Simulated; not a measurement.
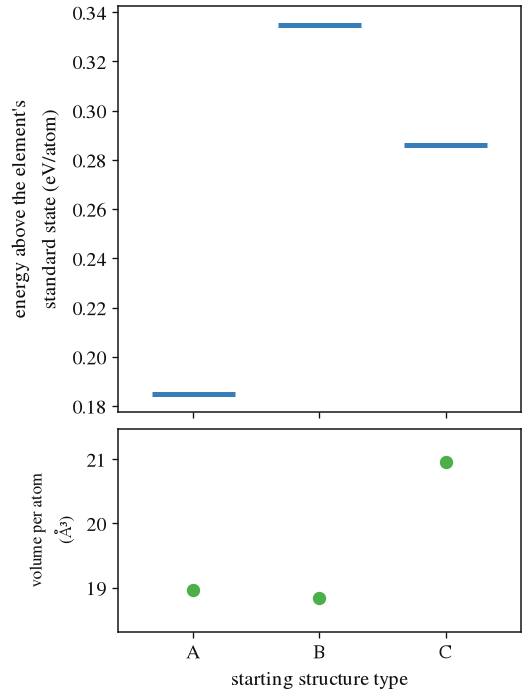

The plot gives the computed energy above the element's standard state of each starting structure type, with the volume per atom below, for Ge. The labels are replaced by letters. In alphabetical order the cases are: alpha-boron type; alpha-gallium type; beta-tungsten (A15).

Calculation: a formula put on the sites of a structure type, uncorrected energy per atom over the elements' standard states (H N O F Cl as gases), plane-wave PAW DFT, cell and atoms relaxed at 0 K and 0 GPa, spin start parallel or as listed, metals to 4 meV/atom. Level: PBEsol, no spin polarisation.

- wave cutoff: 420 eV

The names give the starting types; a cell can relax into another structure.

**Which letter stands for which starting structure type?**

A: alpha-gallium type (0.185 eV/atom); B: beta-tungsten (A15) (0.335 eV/atom); C: alpha-boron type (0.286 eV/atom).

Caveats: structure snapped to symmetry.

Run times: 3 timed runs behind this (PBEsol cell relaxation; inputs of 4 to 12 atoms) took 51 s to 11 min of wall time each, on one thread (processor not recorded). The program was a development build.
